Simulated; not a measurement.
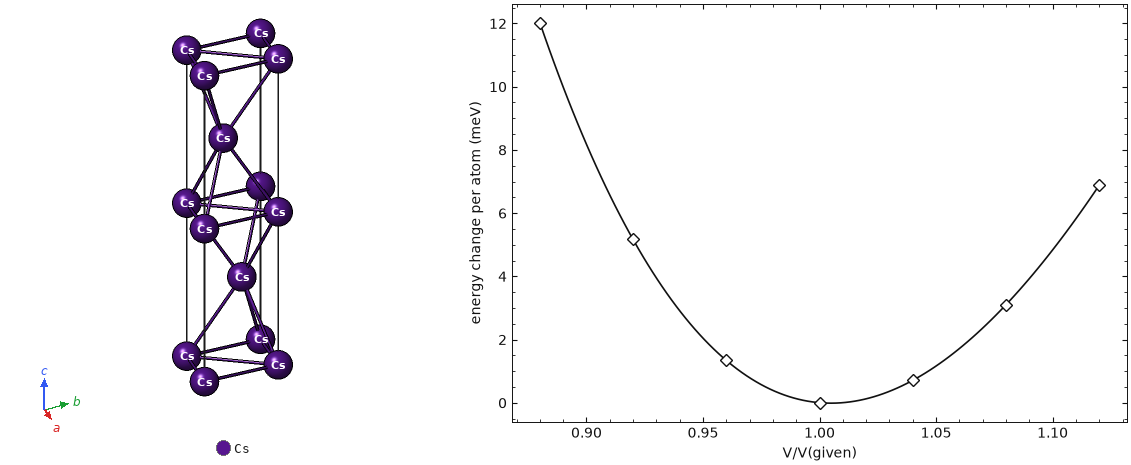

The figure shows the energy change per atom against V/V(given) for Cs, space group P6_3/mmc (No. 194). The conventional cell is drawn beside the plot.

Structure:
```cif
data_structure
_symmetry_space_group_name_H-M 'P 1'
_symmetry_Int_Tables_number 1
_cell_length_a 5.6045
_cell_length_b 5.6045
_cell_length_c 18.3543
_cell_angle_alpha 90.000
_cell_angle_beta 90.000
_cell_angle_gamma 120.000
_cell_volume 499.28
loop_
_atom_site_label
_atom_site_type_symbol
_atom_site_fract_x
_atom_site_fract_y
_atom_site_fract_z
_atom_site_occupancy
Cs1 Cs 0.00000 0.00000 0.00000 1
Cs2 Cs 0.00000 0.00000 0.50000 1
Cs3 Cs 0.33333 0.66667 0.25000 1
Cs4 Cs 0.66667 0.33333 0.75000 1
```

Method: plane-wave DFT, scalar-relativistic PAW made under PBE with cores redone for the functional, no dispersion; the given relaxed cell is scaled uniformly, energy at zero smearing counts from the unscaled cell, pressure at the given Fermi-Dirac smearing is positive in compression. Level: BLYP, no spin polarisation.

```csv
setting,value
wave cutoff,420 eV
smearing width,0.1 eV
k mesh,8×8×2
```

V(given) is 124.82 Å³/atom.

This calculation gives: equilibrium volume 125.44 Å³/atom and bulk modulus 1.60 GPa.

Now the level changes from BLYP to PBEsol, each curve being scaled from that level's own relaxed cell. How do these quantities change?

The equilibrium volume falls from 125.44 to 109.50 Å³/atom (−13 %) and the bulk modulus rises from 1.60 to 2.06 GPa (+29 %).

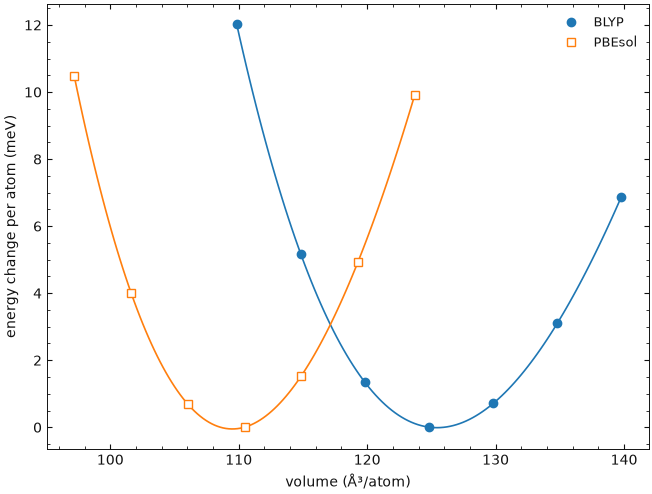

The two results together.

V0 and the bulk modulus come from third-order Birch–Murnaghan fits.

Wall time of the runs with 4 atoms in the input: PBEsol equation of state (7 runs), 6.5 to 11 s each on 2 threads of Intel Xeon Platinum 8375C (Ice Lake); BLYP equation of state (7 runs), 7.5 to 29 s each on 2 threads (processor not recorded). The times give a sense of scale, and aren't a controlled comparison. Some hosts were shared, and the program was a development build.
